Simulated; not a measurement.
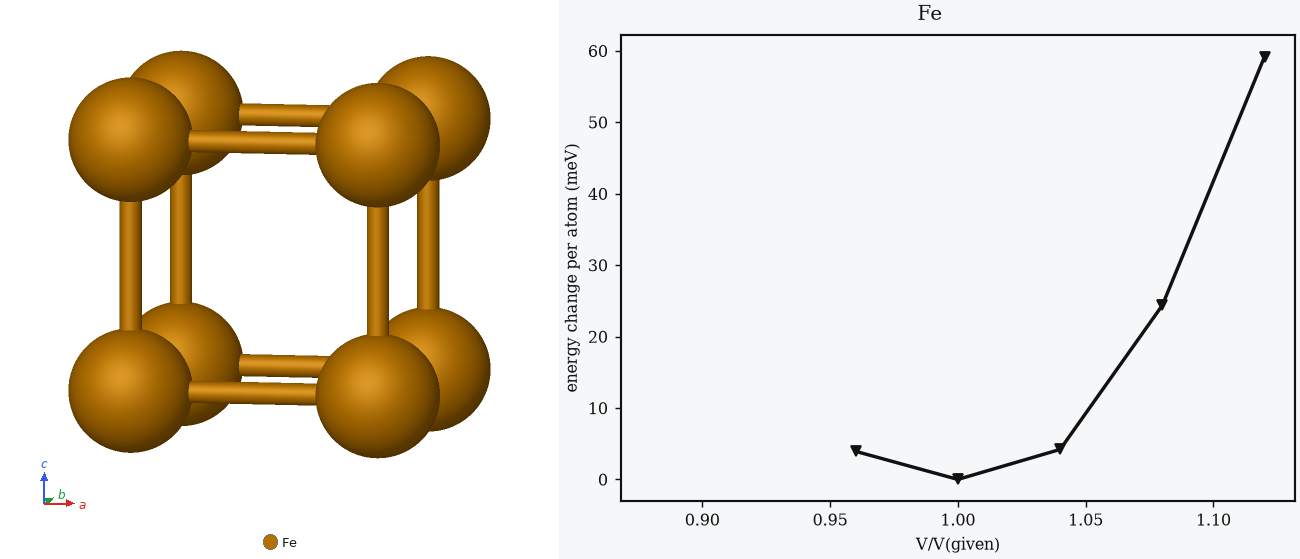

The figure shows the energy change per atom against V/V(given) for Fe, space group Pm-3m (No. 221). The conventional cell is drawn beside the plot.

Cell as given: a = 2.280 Å, b = 2.280 Å, c = 2.280 Å, α = 90.00°, β = 90.00°, γ = 90.00°; 1 atom.

Method: plane-wave DFT, scalar-relativistic PAW made under PBE with cores redone for the functional, no dispersion; the given relaxed cell is scaled uniformly, energy at zero smearing counts from the unscaled cell, pressure at the given Fermi-Dirac smearing is positive in compression. Level: LDA, spin-polarised. The state reached is ferromagnetic.

wave cutoff 420 eV; smearing width 0.05 eV; k mesh 15×15×15.

V(given) is 11.85 Å³/atom.

The points at V/V(given) 0.88 and 0.92 are left out of the plot. What values does the calculation give there?

```json
{"V/V(given)": "0.88", "energy change per atom (meV)": "66.78"}
{"V/V(given)": "0.92", "energy change per atom (meV)": "22.70"}
```

Caveats: search for a lower magnetic state is off.

Timing: 7 timed runs behind this needed 1.7 to 3.5 s of wall time each (median 1.8 s), on 2 threads of Arm Neoverse V2. The hosts were shared, and the program was a development build.
